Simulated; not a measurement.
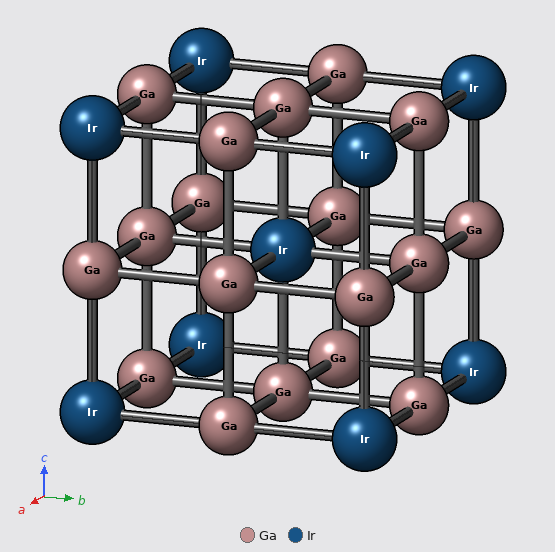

The figure gives a ball-and-stick picture of the atoms, viewed slightly off an axis. Atoms at the boundary of the conventional unit cell (the box) are drawn once for each face, edge or corner they touch. Cell: a = 5.22 Å, b = 5.22 Å, c = 5.22 Å, α = 90.00°, β = 90.00°, γ = 90.00°.

It goes back to a random cell made by a generator, so it need not be a real form of the compound. Earlier steps of the study may have refined or changed the cell and positions. A calculation with the program used it as input.

Caption:

The formula is Ga₃Ir. The structure has Im-3m (No. 229) symmetry and a body-centred cubic lattice. The cell holds 8 atoms (6 Ga, 2 Ir), Z = 2. The Ga atoms are each bonded to four Ga and two Ir in an octahedral arrangement (about 2.6 Å to Ga, 2.6 Å to Ir). Ir is surrounded by six Ga in an octahedral arrangement at about 2.6 Å. The bonds build a three-dimensional framework.

Run with an electronic-structure code, DFT PBE, scalar-relativistic, plane waves, PAW and these settings: an energy cutoff of 420 eV, k-points about 0.14 Å⁻¹ apart, Gaussian smearing of 0.1 eV, no spin polarisation.

Predict the gap.

A metal: bands cross the Fermi level.

List the Bader charges.

Ga +0.27 e; Ir -0.82 e.

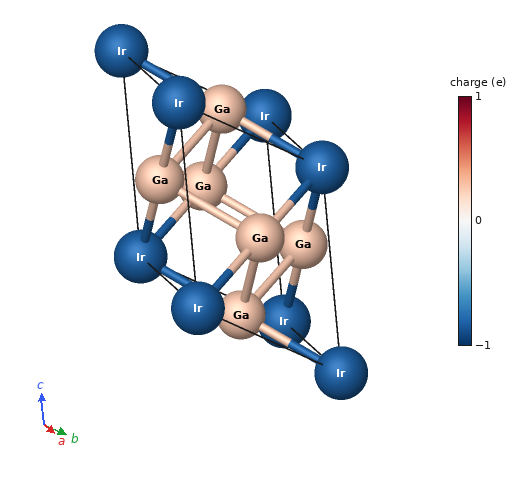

The atoms coloured by those charges. The run's cell of 4 atoms is drawn, so axes and origin can differ from the first picture.

Is the structure in equilibrium?

Yes. All forces vanish to within 0.01 eV/Å. The pressure is 0.0 GPa, close to zero.

Timing: the PBE single point behind this (4 atoms in its input) took 58 s of wall time on one thread of AMD EPYC 7R43 (Zen 3), with a peak memory of 0.52 GiB. The command was `dft run input.yaml --threads 1 --pin off --max-ram 2560MiB --backend cpu --events-out ev --progress --plain --runs-dir out`. The host was shared, so the time is rough. The program was a development build.
